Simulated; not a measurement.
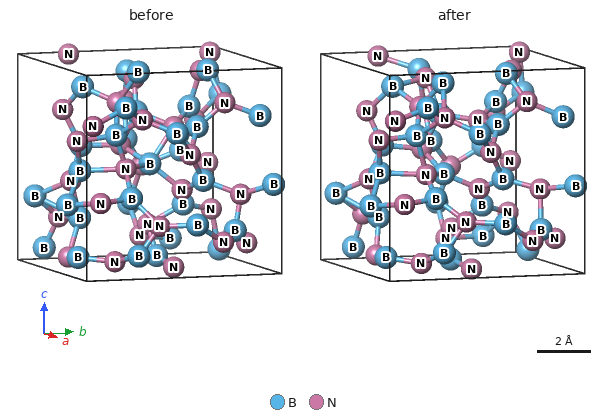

The structure of an amorphous cell of composition B32N32 before (left) and after (right) a relaxation, at one scale.

The picture is a ball-and-stick view of the cell of the calculation (origin shifted), seen from a free direction.

Level of theory: DFT, PBEsol, PAW, plane waves. Set-up: plane-wave cutoff 420 eV; k-point mesh 1 × 1 × 1; no spin polarisation; atoms relaxed in a fixed cell; force threshold 0.03 eV/Å; at most 80 steps.

Question: Summarise the run.

Answer: After 12 geometry steps the energy has fallen by 128 meV per atom. Largest force component: 5 eV/Å at the start, 0.021 eV/Å at the end. The largest move is that of a B atom, 0.51 Å along [0 −1 −1]. By element the largest moves are B 0.51 Å, N 0.44 Å. The cell doesn't change. Some distances before and after: B–N 1.696 → 2.460 Å, B–N 2.310 → 1.580 Å, B–N 2.519 → 1.805 Å, B–N 2.325 → 1.658 Å. New near contacts form: B–N (2.23 → 1.68 Å), B–N (2.31 → 1.58 Å), B–N (2.33 → 1.66 Å), B–N (2.52 → 1.80 Å). Near contacts open: B–N (1.70 → 2.46 Å). Bond angles that change, for instance: B–N–B 96.3° → 124.3°, N–B–N 132.1° → 111.2°, B–N–B 111.9° → 91.4°. The run took 20 s on 7 threads of Arm Neoverse-V2, peak memory 0.76 GiB.

Limits of the set-up: the periodic images lie only 7.9 Å apart, so the values are limited by the cell's size.
